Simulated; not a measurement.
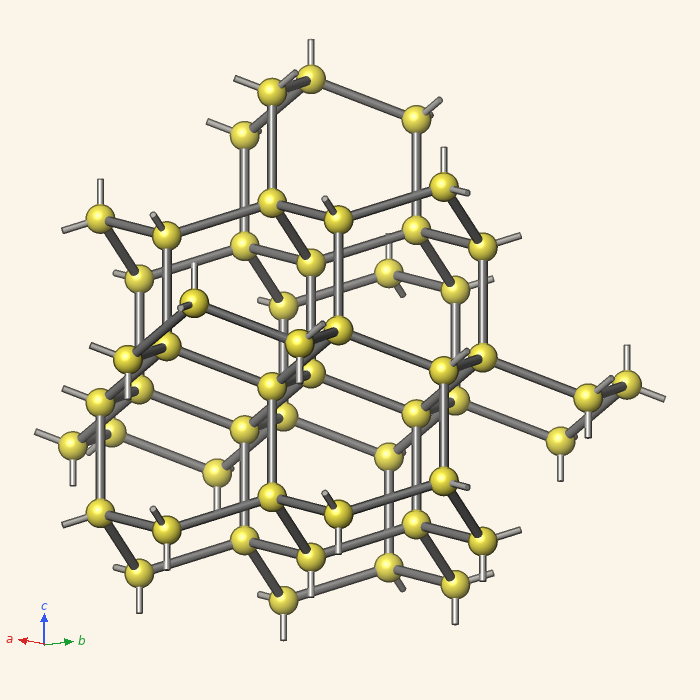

A cut-out of a periodic net derived from a crystal structure. Nodes are coloured by topological kind. Short stubs are edges that leave the cut-out.

**Classify the net: periodicity, connectivity, name.**

A uninodal 4-connected, three-periodic net. It is the lon net, known from lonsdaleite, wurtzite and tridymite.

**Give point symbol and coordination sequence.**

6^6, sequence 4, 12, 25, 44.

The net was derived as follows. System AlP (space group P6_3mc, No. 186); source of the atomic positions: coordinates from a relaxation with the program, DFT, PBE, PAW with the program's default frozen-core files, scalar-relativistic; the starting structure was generated, so it need not be a known form of this composition. Bonds are taken as Al–P below 2.7 Å; no other contact counts. The graph is simplified in the usual way: terminal and isolated atoms are pruned, two-connected atoms become edges. Al and P are 4-connected nodes.

Cost: the run behind this (4 atoms in its input) took 14 s (wall time) on one thread (processor not recorded). The command was `dft run input.yaml --threads 1 --pin off --max-ram 3072MiB --backend cpu --events-out ev --progress --plain --runs-dir out`. The program was a development build.
